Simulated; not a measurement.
C

```cif
data_structure
_symmetry_space_group_name_H-M 'P 1'
_symmetry_Int_Tables_number 1
_cell_length_a 2.4446
_cell_length_b 2.4446
_cell_length_c 4.1594
_cell_angle_alpha 90.000
_cell_angle_beta 90.000
_cell_angle_gamma 90.000
_cell_volume 24.86
loop_
_atom_site_label
_atom_site_type_symbol
_atom_site_fract_x
_atom_site_fract_y
_atom_site_fract_z
_atom_site_occupancy
C1 C 0.50000 0.00000 0.00000 1
C2 C 0.00000 0.50000 0.50000 1
C3 C 0.00000 0.00000 0.25000 1
C4 C 0.00000 0.00000 0.75000 1
```

Space group P4₂/mmc; a structure generated by program, which may or may not match a known phase.

Method: DFT PBE, scalar-relativistic, plane waves, PAW.

In a PAW calculation such maps are meaningful between the atoms, not at the nuclei.

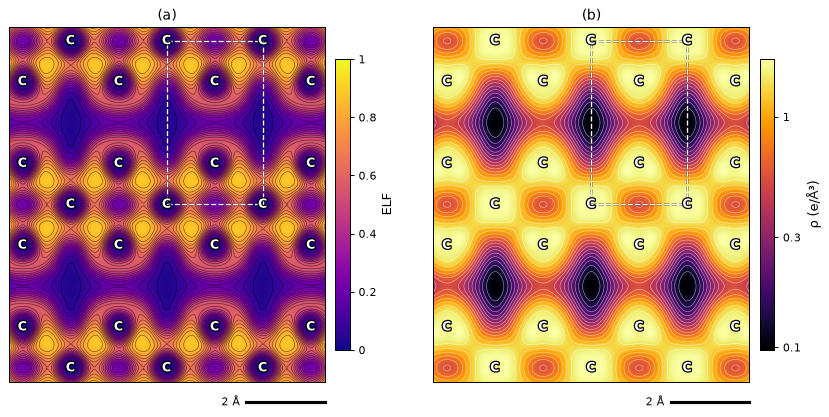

Figure 1. (a) electron localisation function; (b) valence electron density on the (010) plane of the conventional cell.

Q: What do the fields say about this system?

A: The plane passes through C nuclei.
C–C (1.60 Å): ρ at the midpoint is about 1.3 e/Å³; the ELF peaks at about 0.90 between the atoms.
Between the atoms the lowest density in this plane is 0.1 e/Å³.

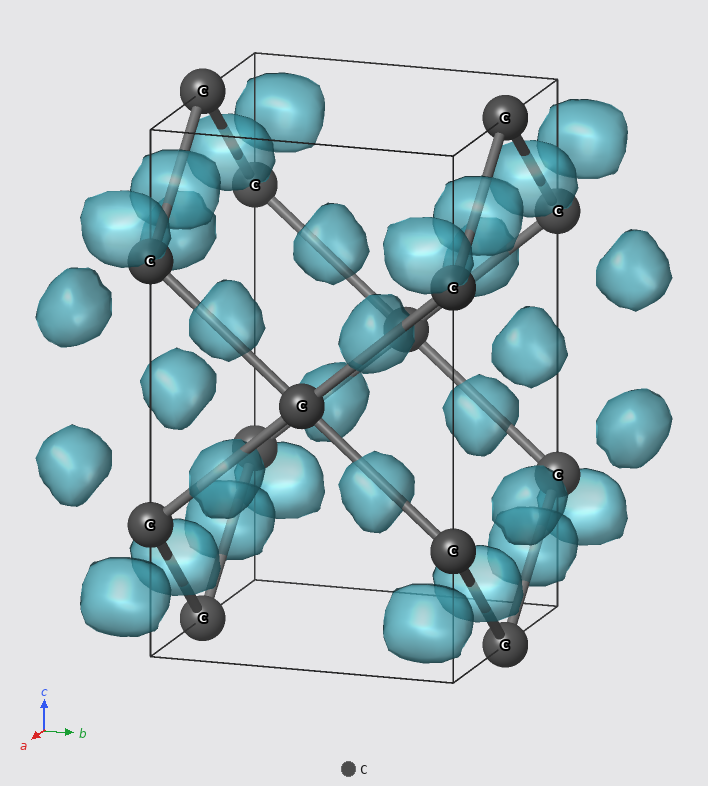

Figure 2. Isosurface of the electron localisation function at 0.8 (cyan), seen slightly off an axis. Only the valence region is drawn (cores and ρ < 0.01 e/Å³ removed). Sticks mark near contacts.

Q: Describe the localisation domains.

A: At this value the surface marks out eight regions between bonded C–C atoms, counted in one cell of 4 atoms. Any copies at cell faces, edges or corners count once.

Q: Does the calculation give a band gap?

A: It has no gap at the Fermi level at this level of theory.

Timing: the PBE cell relaxation behind this (4 atoms in its input) took 19 s of wall time on one thread of Intel Xeon 6975P-C (Granite Rapids), with a peak memory of 0.45 GiB. Command: `dft run input.yaml --threads 1 --pin off --max-ram 2048MiB --backend cpu --events-out ev --progress --plain --runs-dir out`. The host was shared, so the time is rough. The program was a development build.
